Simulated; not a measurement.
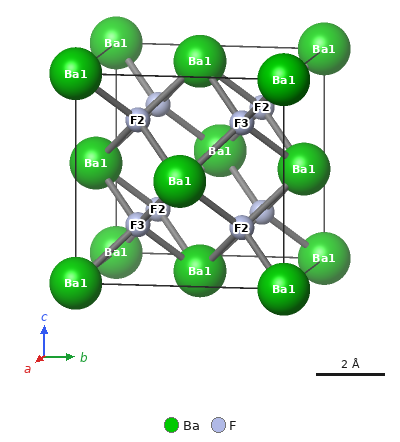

Fig. 1: The input geometry of the first run (ball-and-stick view of the cell 4 times as large as that of the calculation, set on its symmetry axes, seen slightly off an axis; atoms are numbered from 1 in the order of the input).

**Two runs on BaF$_{2}$**

System: BaF$_{2}$ (Fm-3m, 3 atoms in the cell).
Method of the first run: DFT, PBE, all-electron LAPW, scalar-relativistic, no spin polarisation.

Text and figures count atoms from 1; the logs count them from 0 in places.

## The input, the first run
```yaml
crystal:
  lattice:
    - [0.0, 3.123013213, 3.123013213]
    - [3.123013213, 0.0, 3.123013213]
    - [3.123013213, 3.123013213, 0.0]
  atoms:
    - { symbol: Ba, position: [0.0, 0.0, 0.0] }
    - { symbol: F, position: [0.25, 0.25, 0.25] }
    - { symbol: F, position: [0.75, 0.75, 0.75] }
kpoints:
  mp_grid: { grid: [7, 7, 7] }
scf:
  occupations: { method: fermi_dirac, width: 0.02 }
hamiltonian:
  xc: pbe
  pseudopotentials: { kind: all_electron, lapw: { basis_error: 0.0005 } }
output:
  forces: true
  stress: true
  eigenvalues: true
relax:
  f_tol: 0.005
  max_steps: 12
  cell: {}
```

Launched with:
```bash
dft run input.yaml --threads 1 --pin off --max-ram 3072MiB --backend cpu --events-out ev --progress --plain --runs-dir out
```

Hardware: 1 thread of Intel Xeon @ 2.50GHz (Skylake/Cascade Lake), 16 GiB of memory available, shared host.

## Output, shortened to warnings, some set-up lines, iterations and results (the first run)
```
Basis set: ecut = 245.42503298206285 eV, 531 PW (Γ), exchange–correlation at level 2
Symmetry: 48 space group operations
k-points: 20 of 343
Initial density: superposition of atomic densities (chi_scale 0.1, normalization cell, long waves kept (reshape's long-wave potential 0.00 eV rms))
[...]
SCF iter   1: F=—  HF=-226817.681456 eV  |F-HF|=—  |Δ(HF+E_count)|=         —  Δρ=4.00e-2  dr2=1.49e0  ethr=3.54e-3  ⟨swp⟩=2.0  Hψ=3609  notcnv=0
SCF iter   2: F=—  HF=-226816.430989 eV  |F-HF|=—  |Δ(HF+E_count)|=    1.25e0  Δρ=8.15e-3  dr2=8.38e-2  ethr=1.99e-4  ⟨swp⟩=2.0  Hψ=3082  notcnv=0
SCF iter   3: F=—  HF=-226815.980253 eV  |F-HF|=—  |Δ(HF+E_count)|=   4.51e-1  Δρ=9.71e-3  dr2=9.74e-2  ethr=1.99e-4  ⟨swp⟩=3.1  Hψ=1948  notcnv=0
SCF iter   4: F=—  HF=-226815.997756 eV  |F-HF|=—  |Δ(HF+E_count)|=   1.75e-2  Δρ=9.76e-4  dr2=1.17e-3  ethr=1.99e-4  ⟨swp⟩=3.5  Hψ=1833  notcnv=0
SCF iter   5: F=—  HF=-226815.996694 eV  |F-HF|=—  |Δ(HF+E_count)|=   1.06e-3  Δρ=5.46e-4  dr2=3.06e-4  ethr=2.78e-6  ⟨swp⟩=2.7  Hψ=1736  notcnv=0
SCF iter   6: F=—  HF=-226815.996303 eV  |F-HF|=—  |Δ(HF+E_count)|=   3.92e-4  Δρ=1.18e-4  dr2=1.24e-5  ethr=7.30e-7  ⟨swp⟩=3.0  Hψ=1775  notcnv=0
SCF iter   7: F=—  HF=-226815.996290 eV  |F-HF|=—  |Δ(HF+E_count)|=   1.23e-5  Δρ=2.19e-5  dr2=4.01e-7  ethr=2.95e-8  ⟨swp⟩=2.1  Hψ=1622  notcnv=0
SCF iter   8: F=-226815.996290 eV  HF=-226815.996290 eV  |F-HF|=6.02e-9  |Δ(HF+E_count)|=   4.24e-8  Δρ=2.98e-6  dr2=6.20e-9  ethr=9.55e-10  ⟨swp⟩=2.9  Hψ=1662  notcnv=0
SCF 1 converged in 8 iterations: F = -226815.996290 eV  dr2 = 6.20e-9
relax step   1: F+E_penalty+E_count = -226815.99629027 eV  Δ(F+E_penalty+E_count) = +0.000e0 eV  max|allowed force component| = 9.059e-18 eV/Å  Δτ_max = 0.0000 Å  P = +0.013 …
SCF iter   1: F=—  HF=-226815.996292 eV  |F-HF|=—  |Δ(HF+E_count)|=         —  Δρ=2.97e-6  dr2=6.16e-9  ethr=1.82e-11  ⟨swp⟩=10.6  Hψ=3584  notcnv=0  reapply=5
SCF iter   2: F=-226815.996290 eV  HF=-226815.996290 eV  |F-HF|=2.88e-9  |Δ(HF+E_count)|=   1.43e-6  Δρ=8.65e-7  dr2=2.11e-10  ethr=2.68e-12 (applied; sched 1.00e-12)  …
SCF 2 converged in 2 iterations: F = -226815.996290 eV  dr2 = 2.11e-10
relax step   2: F+E_penalty+E_count = -226815.99629027 eV  Δ(F+E_penalty+E_count) = -4.715e-9 eV  max|allowed force component| = 1.079e-17 eV/Å  Δτ_max = 0.0000 Å  P = +0.013 …
basis re-selected at this cell: Δ(F+E_penalty+E_count) = -4.715e-9 eV, ΔP = +0.000 GPa vs the last step (what re-selecting the basis moved, after the strain that the cell walked since its last selection, with what the two solves' SCF thresholds leave and, on support functions, any second-order …
SCF converged after 2 iterations
Free energy (F): -226815.996290 eV
Harris-Foulkes:  -226815.996290 eV  (|F-HF|=2.88e-9)
Internal energy: -226815.996290 eV  (E = F + TS)
E sigma→0 (E₀):  -226815.996290 eV
Fermi energy:    8.237225 eV
--- Per-component energies (eV) ---
  E_band       = -2243.826064
  E_kinetic    = 241315.565968
  E_xc         = -5962.715009
  E_electrostatic = -462168.847250  (all electrons and nuclei)
  E_smearing   = -0.000000  (= −TS)
  E_closure    = 0.000000  (closes the sum)
  E_atoms      = -226798.764166  (free atoms, spherical and without spin; not in F)
  Σ components = -226815.996290   (vs F -226815.996290, Δ=0.00e0)
  Basis errors (estimates in eV, not in F): energy 1.9e-4 per atom: plane waves 1.7e-4 (9.9e-5 summed), levels above the bands 5.3e-173, relativity 1.9e-8, radial functions 2.1e-5, core shells 9.0e-10; eigenvalues (radial functions only) 6.4e-7; not estimated: angular momenta, meshes, grids; target …
--- Forces (eV/Å), atoms counted from 1 ---
  atom   1  Ba     0.00000000    -0.00000000    -0.00000000
  atom   2  F      0.00000000     0.00000000     0.00000000
  atom   3  F     -0.00000000    -0.00000000    -0.00000000
  max |Σ_I F_I| component: 2.31e-18 eV/Å
--- Stress (GPa, compression-positive) ---
        0.013480       0.000000       0.000000
        0.000000       0.013480       0.000000
        0.000000       0.000000       0.013480
  P = ⅓ Tr σ = 0.0135 GPa (0.135 kbar)
--- Relaxed structure (1 steps of the walk, 1 accepted, 1 SCFs on fresh bases) ---
  F+E_penalty+E_count = -226815.99629027 eV   max|allowed force component| = 1.079e-17 eV/Å   (the final SCF, on the basis selected at the relaxed cell)
  cell:  # Å, volume = 60.9188 Å³
    - [0.0, 3.123013213, 3.123013213]
    - [3.123013213, 0.0, 3.123013213]
    - [3.123013213, 3.123013213, 0.0]
  atoms:
    - { symbol: Ba, position: [0.0, 0.0, 0.0] }
    - { symbol: F, position: [0.25, 0.25, 0.25] }
    - { symbol: F, position: [0.75, 0.75, 0.75] }
```

For the second run the input was changed thus:
```diff
-  pseudopotentials: { kind: all_electron, lapw: { basis_error: 0.0005 } }
+  pseudopotentials:
+    kind: all_electron
+    lapw: { basis_error: 0.0005 }
+    relativity: none
-  max_steps: 12
+  max_steps: 20
```

How does the second run compare with the first run?

The second run is non-relativistic, while the first run includes scalar relativity. The total energies belong to different models, so their difference says nothing on which is more stable or more accurate. The gap on the mesh goes from 6.75 to 7.12 eV. The volume per atom goes from 20.31 to 20.50 Å³. The SCF takes 18 iterations over all geometry steps against 10. On the same kind of shared host the second run took about 1.8 times as long.

## Output, shortened to warnings, some set-up lines, iterations and results (the second run)
```
Basis set: ecut = 244.94366943863295 eV, 531 PW (Γ), exchange–correlation at level 2
Symmetry: 48 space group operations
k-points: 20 of 343
Initial density: superposition of atomic densities (chi_scale 0.1, normalization cell, long waves kept (reshape's long-wave potential 0.00 eV rms))
[...]
SCF iter   1: F=—  HF=-220024.307181 eV  |F-HF|=—  |Δ(HF+E_count)|=         —  Δρ=3.96e-2  dr2=1.48e0  ethr=3.53e-3  ⟨swp⟩=2.0  Hψ=3600  notcnv=0
SCF iter   2: F=—  HF=-220023.103410 eV  |F-HF|=—  |Δ(HF+E_count)|=    1.20e0  Δρ=9.02e-3  dr2=1.08e-1  ethr=2.56e-4  ⟨swp⟩=2.2  Hψ=3108  notcnv=0
SCF iter   3: F=—  HF=-220022.640486 eV  |F-HF|=—  |Δ(HF+E_count)|=   4.63e-1  Δρ=9.80e-3  dr2=1.02e-1  ethr=2.56e-4  ⟨swp⟩=4.0  Hψ=1974  notcnv=0
SCF iter   4: F=—  HF=-220022.659624 eV  |F-HF|=—  |Δ(HF+E_count)|=         —  Δρ=1.11e-3  dr2=1.60e-3  ethr=2.42e-4  ⟨swp⟩=3.9  Hψ=1875  notcnv=0  defer=1
SCF iter   5: F=—  HF=-220022.658445 eV  |F-HF|=—  |Δ(HF+E_count)|=   1.18e-3  Δρ=6.18e-4  dr2=4.08e-4  ethr=3.80e-6  ⟨swp⟩=3.2  Hψ=1791  notcnv=0  defer=1
[... 16 lines ...]
relax step   3: F+E_penalty+E_count = -220022.65887642 eV  Δ(F+E_penalty+E_count) = -9.294e-4 eV  max|allowed force component| = 2.043e-17 eV/Å  Δτ_max = 0.0000 Å  P = -0.009 …
SCF iter   1: F=—  HF=-220022.658879 eV  |F-HF|=—  |Δ(HF+E_count)|=         —  Δρ=5.83e-6  dr2=2.14e-8  ethr=4.91e-11  ⟨swp⟩=9.8  Hψ=3455  notcnv=0  reapply=5
SCF iter   2: F=-220022.658876 eV  HF=-220022.658876 eV  |F-HF|=1.80e-8  |Δ(HF+E_count)|=   2.78e-6  Δρ=3.16e-6  dr2=6.09e-9  ethr=4.91e-11  ⟨swp⟩=3.0  Hψ=1687  notcnv=0
SCF 4 converged in 2 iterations: F = -220022.658876 eV  dr2 = 6.09e-9
relax step   4: F+E_penalty+E_count = -220022.65887649 eV  Δ(F+E_penalty+E_count) = -6.761e-8 eV  max|allowed force component| = 3.065e-17 eV/Å  Δτ_max = 0.0000 Å  P = -0.009 …
basis re-selected at this cell: Δ(F+E_penalty+E_count) = -6.761e-8 eV, ΔP = -0.000 GPa vs the last step (what re-selecting the basis moved, after the strain that the cell walked since its last selection, with what the two solves' SCF thresholds leave and, on support functions, any second-order …
SCF converged after 2 iterations
Free energy (F): -220022.658876 eV
Harris-Foulkes:  -220022.658876 eV  (|F-HF|=1.80e-8)
Internal energy: -220022.658876 eV  (E = F + TS)
E sigma→0 (E₀):  -220022.658876 eV
Fermi energy:    8.426982 eV
--- Per-component energies (eV) ---
  E_band       = -2207.550237
  E_kinetic    = 219933.826368
  E_xc         = -5778.460820
  E_electrostatic = -434178.024425  (all electrons and nuclei)
  E_smearing   = -0.000000  (= −TS)
  E_closure    = 0.000000  (closes the sum)
  E_atoms      = -220004.944034  (free atoms, spherical and without spin; not in F)
  Σ components = -220022.658876   (vs F -220022.658876, Δ=0.00e0)
  Basis errors (estimates in eV, not in F): energy 1.9e-4 per atom: plane waves 1.7e-4 (9.8e-5 summed), levels above the bands 8.2e-147, relativity 0.0e0, radial functions 2.0e-5, core shells 7.9e-10; eigenvalues (radial functions only) 7.6e-7; not estimated: angular momenta, meshes, grids; target …
--- Forces (eV/Å), atoms counted from 1 ---
  atom   1  Ba     0.00000000    -0.00000000     0.00000000
  atom   2  F      0.00000000     0.00000000     0.00000000
  atom   3  F     -0.00000000    -0.00000000    -0.00000000
  max |Σ_I F_I| component: 4.63e-18 eV/Å
--- Stress (GPa, compression-positive) ---
       -0.009040      -0.000000       0.000000
       -0.000000      -0.009040       0.000000
        0.000000       0.000000      -0.009040
  P = ⅓ Tr σ = -0.0090 GPa (-0.090 kbar)
--- Relaxed structure (3 steps of the walk, 2 accepted, 1 SCFs on fresh bases) ---
  F+E_penalty+E_count = -220022.65887649 eV   max|allowed force component| = 3.065e-17 eV/Å   (the final SCF, on the basis selected at the relaxed cell)
  cell:  # Å, volume = 61.5082 Å³
    - [-9.553822561679231e-36, 3.133052172806159, 3.133052172806159]
    - [3.133052172806159, -2.2292252643918205e-35, 3.133052172806159]
    - [3.133052172806159, 3.133052172806159, 1.9107645123358462e-35]
  atoms:
    - { symbol: Ba, position: [-3.907842438963077e-36, 7.655088613311234e-36, 6.691511025621707e-36] }
[...]
```

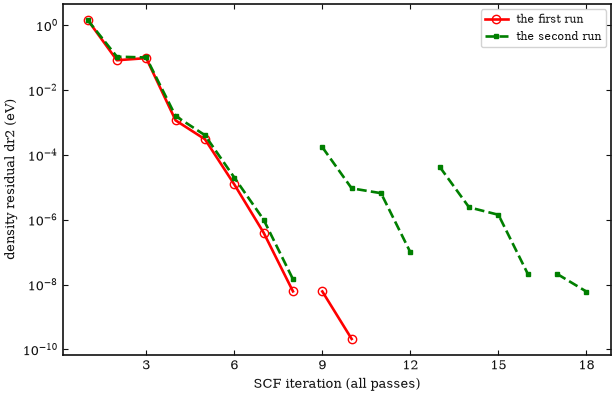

Fig. 2: Convergence of the two runs: density residual dr2 against the SCF iteration. A break in a curve parts two SCF passes. The first run takes 10 iterations in all, and the second run takes 18.

## The two runs side by side

| quantity | the first run | the second run |
| --- | --- | --- |
| outcome | converged | converged |
| free energy per atom (eV) | −75605.3321 | −73340.8863 |
| gap on the mesh (eV) | 6.75 | 7.12 |
| pressure (GPa) | 0.01 | −0.01 |
| volume per atom (Å³) | 20.31 | 20.50 |
| largest force (eV/Å) | 0.000 | 0.000 |
| SCF iterations | 10 | 18 |
| irreducible k-points | 20 | 20 |
| wall time (shared host) | 12 s | 22 s |
